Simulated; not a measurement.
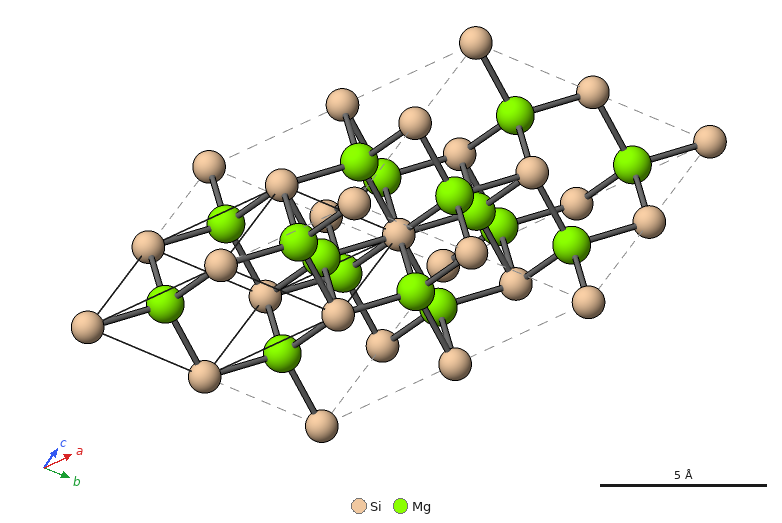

The image is a ball-and-stick drawing of a crystal, viewed from a general direction. 2×2×2 cells are drawn; the solid outline is the simulation cell.

The program read this input:
```yaml
crystal:
  lattice:
    - [0.0598517322, 3.1654356539, 3.1654356539]
    - [3.1654356539, 0.0598517322, 3.1654356539]
    - [3.1654356539, 3.1654356539, 0.0598517322]
  atoms:
    - { symbol: Si, position: [0.0, 0.0, 0.0] }
    - { symbol: Mg, position: [0.2492767153, 0.2492767153, 0.2492767153] }
    - { symbol: Mg, position: [0.7507232847, 0.7507232847, 0.7507232847] }
kpoints:
  mp_grid: { grid: [8, 8, 8] }
  band_path:
    path:
      - [0.0, 0.0, 0.0]
      - [0.5, 0.0, 0.5]
      - [0.625, 0.25, 0.625]
      - [0.375, 0.375, 0.75]
      - [0.5, 0.5, 0.5]
      - [0.5, 0.25, 0.75]
      - [0.0, 0.5, 0.5]
    npoints: 1
hamiltonian:
  xc: r2scan
scf:
  occupations: { method: fermi_dirac, width: 0.02 }
  n_extra_bands: 4
output:
  forces: true
  stress: true
  eigenvalues: true
```
Run as:
```sh
dft run input.yaml --threads 2 --pin off --max-ram 18432MiB --backend cpu --events-out ev --progress --plain --runs-dir out
```

Setup: unnamed code, DFT, r2SCAN, plane waves, PAW; a plane-wave cutoff of 500 eV, an 8×8×8 grid in reciprocal space, Fermi-Dirac smearing of 0.02 eV, no spin polarisation.

Predict the gap.

A semiconductor at this level, with a gap of 0.31 eV, indirect; the smallest direct gap is 2.35 eV.

Which way would the volume go on relaxing?

The computed pressure is 2.0 GPa (compressed: it would expand).

The initial geometry was a structure type filled with these elements by a generator (whether the compound takes this form wasn't checked). The cell was then strained or its atoms displaced on purpose. The program was used for an electronic-structure calculation on it.

Time and hardware: the r2SCAN single point behind this (3 atoms in its input) took 3.5 s on 2 threads of AMD EPYC 7R13 (Zen 3), with a peak memory of 0.71 GiB. The host was shared with other jobs. The program was a development build.
